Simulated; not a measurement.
## Geometry relaxation of Cd (part 1 of 2)

- system: Cd (Pm-3n, 8 atoms in the cell)
- method: DFT, RPBE, plane waves (420 eV) with PAW, scalar-relativistic, no spin polarisation

The structure was built on a prototype by a generator; it need not be a known phase. Figures and captions count atoms from 1; the log counts them from 0 in places.

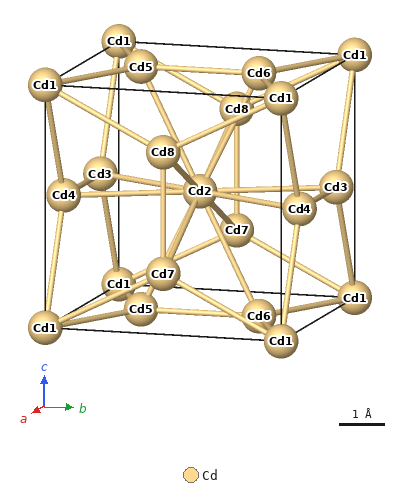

**Figure 1.** The starting structure (ball-and-stick view of the cell of the calculation, seen slightly off an axis; atoms are numbered from 1 in the order of the input).

## Summary

| quantity | value |
| --- | --- |
| outcome | converged |
| space group (tolerance 0.01 Å) | Pm-3n (223) |
| electrons treated | 160 |
| free energy | −66101.3536 eV |
| Fermi energy | 12.385 eV |
| pressure | −0.02 GPa |
| final volume | 198.36 Å³ |
| largest force (length of the vector) at the end | under 0.001 eV/Å |
| final cell | a = 5.832 Å, b = 5.832 Å, c = 5.832 Å, α = 90.00°, β = 90.00°, γ = 90.00° |
| hardware | 4 threads of Arm Neoverse V2, 24 GiB of memory available, shared host |
| wall time | 9.2 s (CPU time 35 s) |
| peak memory | 0.68 GiB |

## Input file
```yaml
crystal:
  lattice:
    - [5.5686472891, 0.0, 0.0]
    - [0.0, 5.5686472891, 0.0]
    - [0.0, 0.0, 5.5686472891]
  atoms:
    - { symbol: Cd, position: [0.0, 0.0, 0.0] }
    - { symbol: Cd, position: [0.5, 0.5, 0.5] }
    - { symbol: Cd, position: [0.25, 0.0, 0.5] }
    - { symbol: Cd, position: [0.75, 0.0, 0.5] }
    - { symbol: Cd, position: [0.5, 0.25, 0.0] }
    - { symbol: Cd, position: [0.5, 0.75, 0.0] }
    - { symbol: Cd, position: [0.0, 0.5, 0.25] }
    - { symbol: Cd, position: [0.0, 0.5, 0.75] }
hamiltonian:
  xc: rpbe
  pseudopotentials:
    kind: paw
    paw:
      Cd: "pseudopotentials/Cd.paw"
basis:
  ecutwfc: 420
  fft_grid_basis: typed
kpoints:
  mp_grid: { grid: [5, 5, 5], shift: [0, 0, 0] }
magnetization:
  spin_polarized: false
scf:
  occupations: { method: fermi_dirac, width: 0.1 }
relax:
  max_steps: 60
  f_tol: 0.01
  cell: {}
```

Launch command:
```bash
dft run input.yaml --threads 4 --pin off --max-ram 8192MiB --backend cpu --events-out ev --progress --plain --runs-dir out
```

## Output
```
Engine: dft, aarch64-unknown-linux-gnu
Pseudopotentials: kind: paw
Pseudopotential: Cd, paw, valence charge 20, recommended cutoff 420 eV (normal), [file]
Functional definition: RPBE
  parameter kappa = 0.804
  parameter beta = 0.06672455060314922
  exchange = rpbe_x(kappa = kappa, mu = beta*pi^2/3)
  correlation = pbe_c(beta = beta)
Crystal: 8 atoms, lattice volume = 172.683 Å³
Basis set: ecut = 420 eV, 3407 PW (Γ), exchange–correlation on 80×80×80 points (8 copies of the dense FFT grid, shifted against one another)
Bands: 96, of which v1, the nominal top of the filled ones, is band 80 counted from 1 (79 counted from 0)
Symmetry: 48 space group operations
Space group: Pm-3n (ITA 223), of the structure as read, at distance tolerance 5.6e-5 Å
k-points: 10 of 125
Non-local potential: Cd, projectors of the file, l = 0: 3, l = 1: 2, l = 2: 2, l = 3: 1
PAW form: soft (Blöchl's): semilocal exchange-correlation on the pseudo side does not see the compensation charge
PAW frozen core: Cd, regenerated for the run's functional, and the local potential with it (the file was generated under x = pbe(κ = 0.804, μ = 0.2195149727645171), c = pbe(β = 0.06672455060314922))
PAW one-centre angular grid: Cd, 590 points (default); XC on 64 Gauss nodes
Initial density: superposition of atomic densities (neutral atoms: chi_scale 0, normalization atom), corrected by the library's trained network
Initial wavefunctions: pseudopotential atomic-orbital guess
Functional: x = rpbe, c = pbe(β = 0.06672455060314922)
SCF iter   1: F=—  HF=-66100.937278 eV  |F-HF|=—  |Δ(HF+E_count)|=         —  Δρ=4.05e-3  dr2=2.10e-2  ethr=1.77e-3  ⟨swp⟩=5.2  Hψ=3084  notcnv=0  defer=23
preconditioner: auto → Kerker (q_TF=auto, 2.694 Å⁻¹)  [metal: Δε(μ)=0.144 eV  Ē_g=12.833 eV  σ=0.100 eV  W_gap=0.34  n_scr=56 (ndim 8)  ℏωp=27.7 eV  f_vac=0.000  D(μ)=3.75/eV (n_scr^D=26)]
SCF iter   2: F=—  HF=-66100.933678 eV  |F-HF|=—  |Δ(HF+E_count)|=   3.60e-3  Δρ=1.43e-3  dr2=2.86e-3  ethr=1.31e-5  ⟨swp⟩=2.0  Hψ=1542  notcnv=0  defer=30
SCF iter   3: F=—  HF=-66100.933341 eV  |F-HF|=—  |Δ(HF+E_count)|=   3.38e-4  Δρ=5.14e-4  dr2=4.63e-4  ethr=1.79e-6  ⟨swp⟩=2.0  Hψ=1356  notcnv=0  defer=30
SCF iter   4: F=—  HF=-66100.933364 eV  |F-HF|=—  |Δ(HF+E_count)|=   2.30e-5  Δρ=1.12e-4  dr2=3.81e-5  ethr=2.89e-7  ⟨swp⟩=2.1  Hψ=1347  notcnv=0  defer=30
SCF iter   5: F=—  HF=-66100.933579 eV  |F-HF|=—  |Δ(HF+E_count)|=   2.15e-4  Δρ=3.51e-5  dr2=1.56e-6  ethr=2.38e-8  ⟨swp⟩=2.0  Hψ=1398  notcnv=0  defer=30
SCF iter   6: F=-66100.933579 eV  HF=-66100.933579 eV  |F-HF|=1.31e-8  |Δ(HF+E_count)|=   5.71e-8  Δρ=5.92e-6  dr2=4.14e-8  ethr=6.25e-11  ⟨swp⟩=2.6  Hψ=3260  notcnv=0
SCF 1 converged in 6 iterations: F = -66100.933579 eV  dr2 = 4.14e-8
  greatest PAW one-centre occupation: 1.000 electrons in one spin orbital (limit 2), on the Cd atom at site 1 (counted from 0), in its partial waves of l = 0
relax step   1: F+E_penalty+E_count = -66100.93357887 eV  Δ(F+E_penalty+E_count) = +0.000e0 eV  max|allowed force component| = 7.076e-17 eV/Å  Δτ_max = 0.0000 Å  P = +6.188 GPa  Ω = 172.683 Å³  (6 SCF iters, dr2 threshold 1.00e-7 eV, accepted)
Crystal: 8 atoms, lattice volume = 198.619 Å³
Basis set: ecut = 420 eV, 3887 PW (Γ), exchange–correlation on 80×80×80 points (8 copies of the dense FFT grid, shifted against one another)
Initial density: handed on by an earlier stage of this run
Initial wavefunctions: those handed on with the density
iter 1 solved again at ethr=5.30e-5 eV; its pass at ethr=3.10e-3 eV (dr2=8.48e-2 eV) is discarded
SCF iter   1: F=—  HF=-66101.370580 eV  |F-HF|=—  |Δ(HF+E_count)|=         —  Δρ=6.09e-3  dr2=8.65e-2  ethr=5.30e-5  ⟨swp⟩=1.9  Hψ=4485  notcnv=0
preconditioner: auto → Kerker (q_TF=auto, 2.632 Å⁻¹)  [metal: Δε(μ)=0.036 eV  Ē_g=12.178 eV  σ=0.100 eV  W_gap=0.09  n_scr=56 (ndim 8)  ℏωp=25.8 eV  f_vac=0.000  D(μ)=3.86/eV (n_scr^D=26)]
SCF iter   2: F=—  HF=-66101.349984 eV  |F-HF|=—  |Δ(HF+E_count)|=   2.06e-2  Δρ=2.77e-3  dr2=2.16e-2  ethr=5.30e-5  ⟨swp⟩=2.6  Hψ=1407  notcnv=0
SCF iter   3: F=—  HF=-66101.345472 eV  |F-HF|=—  |Δ(HF+E_count)|=   4.51e-3  Δρ=1.08e-3  dr2=2.64e-3  ethr=1.35e-5  ⟨swp⟩=2.0  Hψ=1186  notcnv=0
SCF iter   4: F=—  HF=-66101.345911 eV  |F-HF|=—  |Δ(HF+E_count)|=   4.38e-4  Δρ=2.89e-4  dr2=1.01e-4  ethr=1.65e-6  ⟨swp⟩=2.1  Hψ=1439  notcnv=0
SCF iter   5: F=—  HF=-66101.345852 eV  |F-HF|=—  |Δ(HF+E_count)|=   5.93e-5  Δρ=4.56e-5  dr2=3.84e-6  ethr=6.29e-8  ⟨swp⟩=2.0  Hψ=1446  notcnv=0
SCF iter   6: F=-66101.345854 eV  HF=-66101.345854 eV  |F-HF|=7.16e-9  |Δ(HF+E_count)|=   2.38e-6  Δρ=9.38e-6  dr2=2.44e-7  ethr=5.00e-10  ⟨swp⟩=4.0  Hψ=3047  notcnv=0
SCF 2 converged in 6 iterations: F = -66101.345854 eV  dr2 = 2.44e-7
  greatest PAW one-centre occupation: 1.000 electrons in one spin orbital (limit 2), on the Cd atom at site 5 (counted from 0), in its partial waves of l = 0
relax step   2: F+E_penalty+E_count = -66101.34585405 eV  Δ(F+E_penalty+E_count) = -4.123e-1 eV  max|allowed force component| = 3.903e-17 eV/Å  Δτ_max = 0.0000 Å  P = -0.035 GPa  Ω = 198.619 Å³  energy of the carried Pulay correction = -1.011e-2 eV  (6 SCF iters, dr2 threshold 8.00e-7 eV, accepted)
Initial wavefunctions: pseudopotential atomic-orbital guess (no wavefunctions were taken with the density)
iter 1 solved again at ethr=2.79e-8 eV; its pass at ethr=3.10e-3 eV (dr2=4.46e-5 eV) is discarded
SCF iter   1: F=—  HF=-66101.353587 eV  |F-HF|=—  |Δ(HF+E_count)|=         —  Δρ=3.03e-4  dr2=3.05e-5  ethr=2.79e-8  ⟨swp⟩=3.0  Hψ=5452  notcnv=0
preconditioner: auto → Kerker (q_TF=auto, 2.632 Å⁻¹)  [metal: Δε(μ)=0.025 eV  Ē_g=12.077 eV  σ=0.100 eV  W_gap=0.06  n_scr=56 (ndim 8)  ℏωp=25.8 eV  f_vac=0.000  D(μ)=3.88/eV (n_scr^D=26)]
SCF iter   2: F=—  HF=-66101.353453 eV  |F-HF|=—  |Δ(HF+E_count)|=   1.34e-4  Δρ=1.50e-4  dr2=7.62e-6  ethr=1.90e-8  ⟨swp⟩=3.0  Hψ=2165  notcnv=0
SCF iter   3: F=—  HF=-66101.353511 eV  |F-HF|=—  |Δ(HF+E_count)|=   5.76e-5  Δρ=3.49e-5  dr2=5.63e-7  ethr=4.76e-9  ⟨swp⟩=3.0  Hψ=1756  notcnv=0
SCF iter   4: F=—  HF=-66101.353511 eV  |F-HF|=—  |Δ(HF+E_count)|=   4.33e-7  Δρ=3.24e-6  dr2=2.46e-8  ethr=3.52e-10  ⟨swp⟩=2.0  Hψ=1446  notcnv=0
SCF iter   5: F=—  HF=-66101.353511 eV  |F-HF|=—  |Δ(HF+E_count)|=   6.62e-9  Δρ=9.53e-7  dr2=2.74e-9  ethr=1.54e-11  ⟨swp⟩=2.3  Hψ=1526  notcnv=0
SCF iter   6: F=-66101.353511 eV  HF=-66101.353511 eV  |F-HF|=0.00e0  |Δ(HF+E_count)|=  2.76e-10  Δρ=1.86e-7  dr2=7.41e-11  ethr=1.00e-12  ⟨swp⟩=2.9  Hψ=3355  notcnv=0
SCF 3 converged in 6 iterations: F = -66101.353511 eV  dr2 = 7.41e-11
  greatest PAW one-centre occupation: 1.000 electrons in one spin orbital (limit 2), on the Cd atom at site 0 (counted from 0), in its partial waves of l = 0
relax step   3: F+E_penalty+E_count = -66101.35351096 eV  Δ(F+E_penalty+E_count) = -7.657e-3 eV  max|allowed force component| = 3.309e-17 eV/Å  Δτ_max = 0.0000 Å  P = -0.055 GPa  Ω = 198.619 Å³  stress off target by 5.50e-2 GPa  SCF on the basis re-selected at this cell (its energy is not comparable with the rows above)  (6 SCF iters)
basis re-selected at this cell: Δ(F+E_penalty+E_count) = -7.657e-3 eV, ΔP = -0.020 GPa vs the last step (what re-selecting the basis moved, of the pressure what is left beyond the Pulay correction that the steps carried, after the strain that the cell walked since its last selection, with what the two solves' SCF thresholds leave and, on support functions, any second-order correction that the steps lacked; it is no measure of the basis error at this ecutwfc). This SCF's stress stands 5.50e-2 GPa from its target on what of the cell is left free (relax.cell.stress_tol is 5.00e-2 GPa) and its largest allowed force component is 3.31e-17 eV/Å (relax.f_tol is 1.00e-2 eV/Å): not within both, so this SCF does not close the relaxation
Crystal: 8 atoms, lattice volume = 198.356 Å³
iter 1 solved again at ethr=9.78e-10 eV; its pass at ethr=3.10e-3 eV (dr2=1.57e-6 eV) is discarded
SCF iter   1: F=—  HF=-66101.353823 eV  |F-HF|=—  |Δ(HF+E_count)|=         —  Δρ=5.10e-5  dr2=5.90e-6  ethr=9.78e-10  ⟨swp⟩=3.7  Hψ=4042  notcnv=0
eigensolver tolerance schedule calibrated: the retry pair's looser diagonalisation under-reported the residual by θ = 0.73 (0.11/decade); ethr = c·dr2/N_el runs at the constant in force after the calibration composes with the one it found (an armed cap, an earlier calibration), c = 7.8e-2
preconditioner: auto → Kerker (q_TF=auto, 2.632 Å⁻¹)  [metal: Δε(μ)=0.023 eV  Ē_g=12.082 eV  σ=0.100 eV  W_gap=0.06  n_scr=56 (ndim 8)  ℏωp=25.8 eV  f_vac=0.000  D(μ)=3.88/eV (n_scr^D=26)]
SCF iter   2: F=—  HF=-66101.353667 eV  |F-HF|=—  |Δ(HF+E_count)|=   1.56e-4  Δρ=2.33e-5  dr2=1.48e-6  ethr=9.78e-10  ⟨swp⟩=2.1  Hψ=1512  notcnv=0
SCF iter   3: F=—  HF=-66101.353667 eV  |F-HF|=—  |Δ(HF+E_count)|=   2.48e-7  Δρ=9.11e-6  dr2=1.84e-7  ethr=7.25e-10  ⟨swp⟩=2.0  Hψ=1318  notcnv=0
SCF iter   4: F=-66101.353667 eV  HF=-66101.353667 eV  |F-HF|=2.71e-9  |Δ(HF+E_count)|=   3.90e-8  Δρ=2.40e-6  dr2=6.67e-9  ethr=3.70e-12  ⟨swp⟩=2.1  Hψ=3251  notcnv=0
SCF 4 converged in 4 iterations: F = -66101.353667 eV  dr2 = 6.67e-9
relax step   4: F+E_penalty+E_count = -66101.35366658 eV  Δ(F+E_penalty+E_count) = -1.556e-4 eV  max|allowed force component| = 2.542e-17 eV/Å  Δτ_max = 0.0000 Å  P = -0.016 GPa  Ω = 198.356 Å³  energy of the carried Pulay correction = +9.700e-5 eV  (4 SCF iters, dr2 threshold 7.57e-9 eV, accepted)
iter 1 solved again at ethr=8.35e-9 eV; its pass at ethr=3.10e-3 eV (dr2=1.34e-5 eV) is discarded
SCF iter   1: F=—  HF=-66101.353761 eV  |F-HF|=—  |Δ(HF+E_count)|=         —  Δρ=3.83e-6  dr2=1.27e-8  ethr=8.35e-9  ⟨swp⟩=3.6  Hψ=5663  notcnv=0
preconditioner: auto → Kerker (q_TF=auto, 2.632 Å⁻¹)  [metal: Δε(μ)=0.023 eV  Ē_g=12.083 eV  σ=0.100 eV  W_gap=0.06  n_scr=56 (ndim 8)  ℏωp=25.8 eV  f_vac=0.000  D(μ)=3.88/eV (n_scr^D=26)]
SCF iter   2: F=—  HF=-66101.353606 eV  |F-HF|=—  |Δ(HF+E_count)|=   1.55e-4  Δρ=1.65e-6  dr2=2.72e-9  ethr=7.94e-12  ⟨swp⟩=2.0  Hψ=1776  notcnv=0
SCF iter   3: F=—  HF=-66101.353606 eV  |F-HF|=—  |Δ(HF+E_count)|=   2.52e-9  Δρ=7.62e-7  dr2=9.38e-10  ethr=1.70e-12  ⟨swp⟩=2.0  Hψ=1045  notcnv=0
SCF iter   4: F=-66101.353606 eV  HF=-66101.353606 eV  |F-HF|=5.82e-11  |Δ(HF+E_count)|=  8.73e-10  Δρ=1.77e-7  dr2=3.31e-11  ethr=1.00e-12  ⟨swp⟩=2.4  Hψ=3252  notcnv=0
SCF 5 converged in 4 iterations: F = -66101.353606 eV  dr2 = 3.31e-11
relax step   5: F+E_penalty+E_count = -66101.35360597 eV  Δ(F+E_penalty+E_count) = +6.060e-5 eV  max|allowed force component| = 2.806e-17 eV/Å  Δτ_max = 0.0000 Å  P = -0.016 GPa  Ω = 198.356 Å³  stress off target by 1.62e-2 GPa  SCF on the basis re-selected at this cell (its energy is not comparable with the rows above)  (4 SCF iters)
```

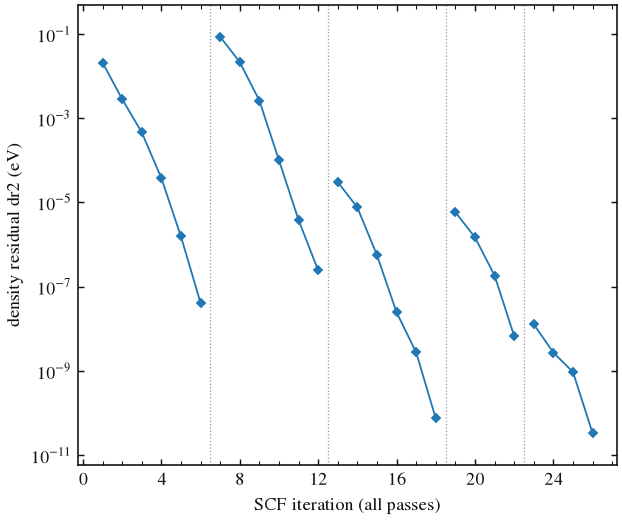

**Figure 2.** Convergence of the self-consistent field: density residual dr2 against the SCF iteration. The dotted lines part the SCF passes of the relaxation: geometry steps, rejected trials and re-solves on a re-selected basis. The 5 passes take 4 to 6 iterations each, 26 in all.
